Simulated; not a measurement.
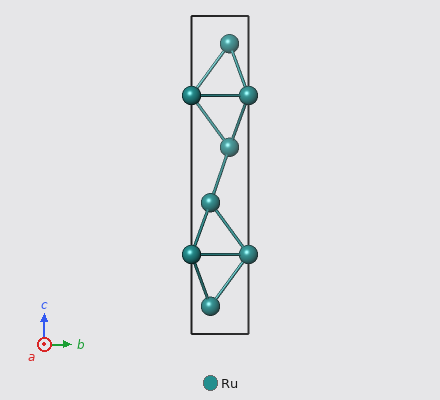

Ru (P6_3/mmc, No. 194): coordinates from a relaxation with DFT PBEsol, scalar-relativistic, plane waves, PAW; the starting structure was generated, so it need not be a known form of this composition.

```cif
data_structure
_symmetry_space_group_name_H-M 'P6_3/mmc'
_symmetry_Int_Tables_number 194
_cell_length_a 2.6763
_cell_length_b 2.6763
_cell_length_c 12.9480
_cell_angle_alpha 90.000
_cell_angle_beta 90.000
_cell_angle_gamma 120.000
_cell_volume 80.32
loop_
_atom_site_label
_atom_site_type_symbol
_atom_site_symmetry_multiplicity
_atom_site_Wyckoff_symbol
_atom_site_fract_x
_atom_site_fract_y
_atom_site_fract_z
_atom_site_occupancy
Ru1 Ru 2 b 0.00000 0.00000 0.75000 1
Ru2 Ru 4 f 0.33333 0.66667 0.91291 1
```

Q: What will a HAADF-like image along [100] show? Simulated incoherent Z contrast: every atom adds Z^1.7 spread by a probe of 1.30 Å full width; channelling and multiple scattering are left out. The probe carries 15 % of its weight in a tail 2.5 times as wide. The display is stretched by a gamma of 0.65; percentages refer to the linear signal. Shot noise was added.

A: The columns repeat on a rectangular net of 2.32 × 12.95 Å (plane group p2mg). All columns are alike (Ru). The shortest distance between visible columns is 2.25 Å in projection. Along the beam the structure repeats every 2.68 Å (by the cell; the image doesn't show it).

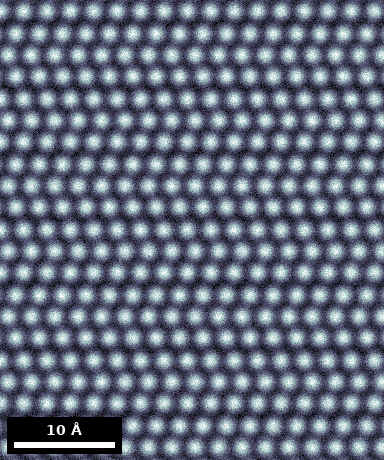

The simulated image.

Timing: the PBEsol cell relaxation behind this (6 atoms in its input) took 3.5 min of wall time on one thread of Intel Xeon Platinum 8488C (Sapphire Rapids), with a peak memory of 0.67 GiB. The command was `dft run input.yaml --threads 1 --pin off --max-ram 2560MiB --backend cpu --events-out ev --progress --plain --runs-dir out`. The host was shared, so the time is rough. The program was a development build.
